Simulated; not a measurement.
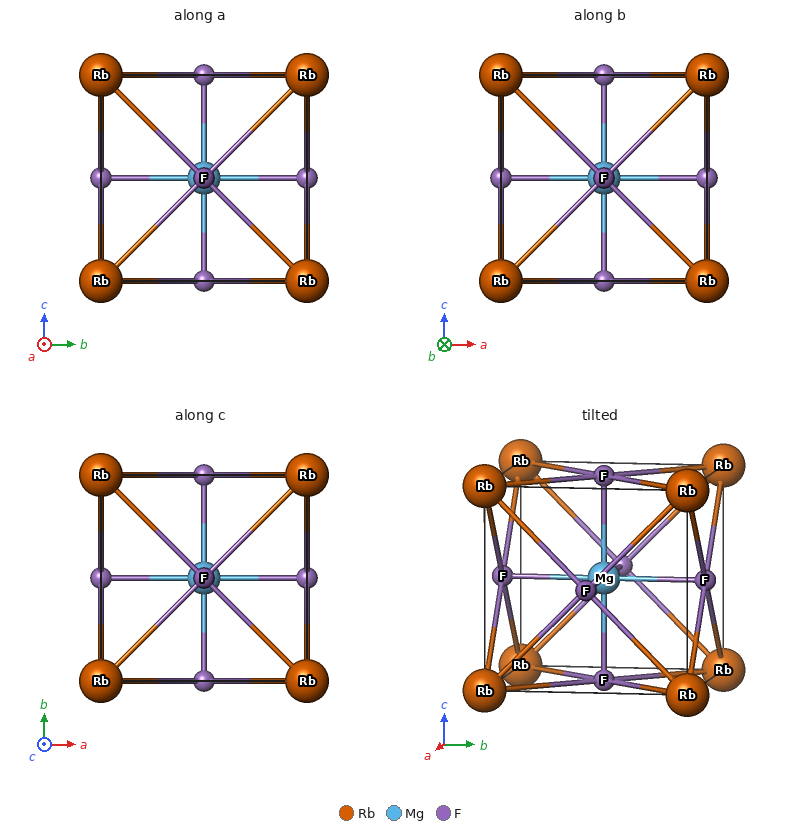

The structure above is drawn in ball-and-stick style and viewed along the a axis, along the b axis, along the c axis and slightly off an axis. Atoms at the boundary of the conventional unit cell (the box) are drawn once for each face, edge or corner they touch.

Lattice parameters: a = 4.0782 Å, b = 4.0782 Å, c = 4.0782 Å, α = 90.000°, β = 90.000°, γ = 90.000°.

> Reconstruct the structure as a CIF with its space group and independent sites.

```cif
data_structure
_symmetry_space_group_name_H-M 'P m -3 m'
_symmetry_Int_Tables_number 221
_cell_length_a 4.0782
_cell_length_b 4.0782
_cell_length_c 4.0782
_cell_angle_alpha 90.000
_cell_angle_beta 90.000
_cell_angle_gamma 90.000
_cell_volume 67.83
loop_
_atom_site_label
_atom_site_type_symbol
_atom_site_symmetry_multiplicity
_atom_site_Wyckoff_symbol
_atom_site_fract_x
_atom_site_fract_y
_atom_site_fract_z
_atom_site_occupancy
Rb1 Rb 1 a 0.0000 0.0000 0.0000 1
Mg1 Mg 1 b 0.5000 0.5000 0.5000 1
F1 F 3 c 0.5000 0.5000 0.0000 1
```

It goes back to a structure type filled with these elements by a generator (whether the compound takes this form wasn't checked). Earlier steps of the study, as a rule a relaxation of our own, may have changed the cell and positions, so they can lie some per cent off the listed ones. A calculation with the program used it as input.

The PBEsol single point behind this (5 atoms in its input) took 2.5 s of wall time on one thread of Arm Neoverse N1, with a peak memory of 0.29 GiB. The command was `dft run input.yaml --threads 1 --pin off --max-ram 1228MiB --backend cpu --events-out ev --progress --plain --runs-dir out`. The host was shared, so the time is rough. The program was a development build.
